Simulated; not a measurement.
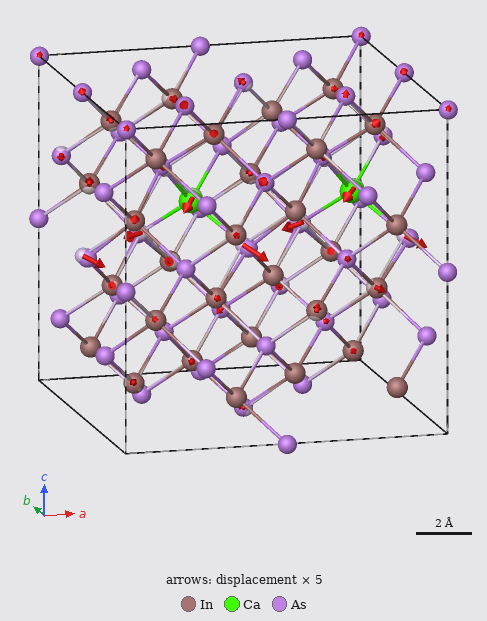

This is a relaxation of a defect cell of composition In30Ca2As32. The starting structure is drawn faded, the final one solid; red arrows show the displacements, 5 times their true length.

A ball-and-stick model of the cell of the calculation (origin shifted), seen slightly off an axis.

The calculation used DFT, PBEsol, PAW, plane waves. (plane-wave cutoff 420 eV; k-point mesh 1 × 1 × 1; mesh shifted by (0.25, 0.25, 0.25); no spin polarisation; atoms relaxed in a fixed cell; force threshold 0.03 eV/Å; at most 80 steps)

Q: What did the optimiser do to the structure, and how much energy did it gain?

A: After 4 geometry steps the energy has fallen by 1.033 eV per cell of the calculation. Largest force component: 1.1 eV/Å at the start, 0.017 eV/Å at the end. An As atom moves most: 0.23 Å along [3 −2 −2]. Largest moves by element: As 0.23 Å, Ca 0.17 Å, In 0.09 Å. The cell doesn't change. Some distances before and after: As–Ca 2.604 → 2.787 Å, As–Ca 2.650 → 2.800 Å, As–Ca 2.641 → 2.787 Å, As–Ca 2.684 → 2.787 Å. Bond angles that change, for instance: In–As–Ca 110.5° → 102.3°, In–As–Ca 110.3° → 102.5°, In–As–In 108.5° → 115.7°.

The PBEsol relaxation behind this (64 atoms in its input) needed 6.9 s of wall time on one NVIDIA GB200 GPU, with 8 threads of Arm Neoverse V2. Command: `dft run in.yaml --threads 8 --pin off --max-ram 118750MiB --runs-dir r --events-out ev --progress --plain --backend cuda --devices 0, --max-vram 170GiB`. The host was shared, so the time is rough. The program was a development build.
